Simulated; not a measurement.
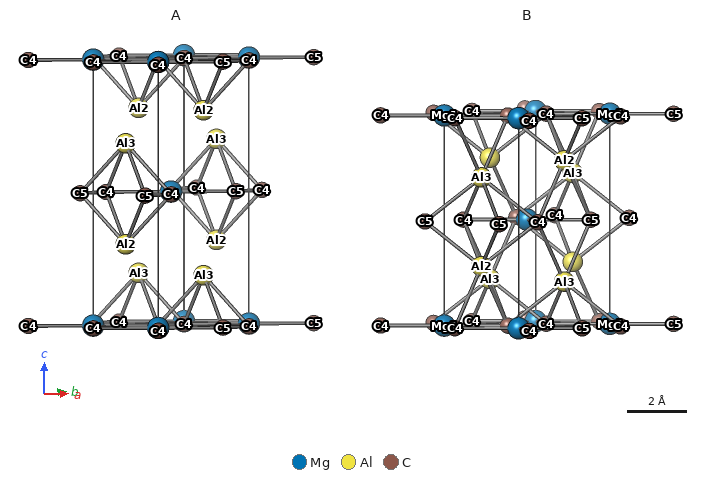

Two geometries of a crystal of MgAl2C2 (built on the Y2AlSi2 type) (coarse preliminary run), drawn at one scale. One is the start of a relaxation, the other its converged end. The picture is a ball-and-stick view of the conventional cell (2 times the calculation's cell), seen from a free direction. Lengths and directions refer to the drawn axes.

Computed with DFT PBE, scalar-relativistic, plane waves, PAW. Settings: plane-wave cutoff 420 eV; k-point mesh 6 × 6 × 6; occupations gaussian; smearing width 0.1 eV; no spin polarisation; cell and atoms relaxed; force threshold 0.04 eV/Å; at most 70 steps.

Question: Which of the two is the end point?

Answer: Structure A is the relaxed one. Case: Y2AlSi2 type (Immm, No. 71). Over 12 accepted moves (14 points after the start) the energy falls by 515 meV per atom. The largest force component goes from 2 to under 0.0001 eV/Å. Pressure: −1.79 GPa at the start and 0.01 GPa at the end. The SCF was repeated twice at an unchanged geometry on a basis and grid sized afresh for the cell, which shifted the energy by 16.3 meV per atom at most. The largest moves relative to the cell, 0.32 Å, are those of C4 and C5. C4 goes along −b. Largest moves by element: C 0.32 Å, Al 0.20 Å. Mg stays in place. The drawn cell changes as follows: a 3.376 → 2.949 Å (−12.6 %), b 4.791 → 4.759 Å (−0.7 %), c 7.221 → 9.139 Å (+26.6 %); the volume changes by +9.8 %. Near-neighbour distances that change, for instance: Al2–C4 2.504 → 3.303 Å, C4–C5 2.014 → 1.365 Å, Al2–C4 (another image) 2.489 → 2.377 Å, Mg1–C4 2.185 → 2.248 Å. New near contacts form, among them: C4–C5 (2.01 → 1.37 Å). Bond angles that change, for instance: C4–Mg1–C4 101.1° → 82.0°, C4–Mg1–C5 78.9° → 98.0°, Mg1–C5–Mg1 101.1° → 82.0°. The space group stays Immm (No. 71).

Run time: the PBE cell relaxation behind this (5 atoms in its input) took 40 s of wall time on one thread of Arm Neoverse V2, with a peak memory of 0.36 GiB. Launch command: `dft run input.yaml --threads 1 --pin off --max-ram 2560MiB --backend cpu --events-out ev --progress --plain --runs-dir out`. The host was shared, and the program was a development build.
